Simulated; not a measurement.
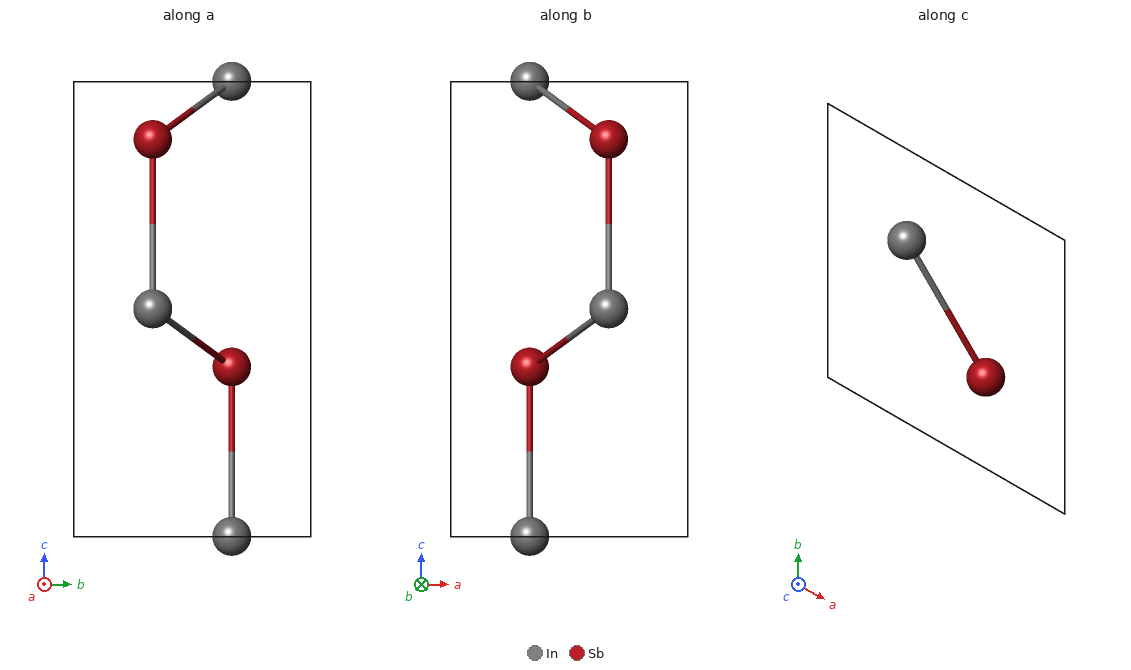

Drawn in the ball-and-stick manner and seen along the a axis, along the b axis and along the c axis. The wireframe shows the conventional unit cell.

Lattice parameters: a = 4.625 Å, b = 4.625 Å, c = 7.686 Å, α = 90.00°, β = 90.00°, γ = 120.00°.

Q: Record the structure as a table of Wyckoff sites, with free fractional coordinates to two decimals.

A: Space group P6_3mc (No. 186).
```
atom  site       x       y     z
  In    2b  0.3333  0.6667  0.00
  Sb    2b  0.3333  0.6667  0.37
```

The structure comes from a structure type filled with these elements by a generator (whether the compound takes this form wasn't checked). The cell was then strained or its atoms displaced on purpose. It was run through an electronic-structure code as a DFT input.

Time and hardware: the PBE single point behind this (4 atoms in its input) took 3.9 s (wall time) on 2 threads of AMD EPYC 7R13 (Zen 3), with a peak memory of 0.54 GiB. The host was shared, so the time is rough. The program was a development build.
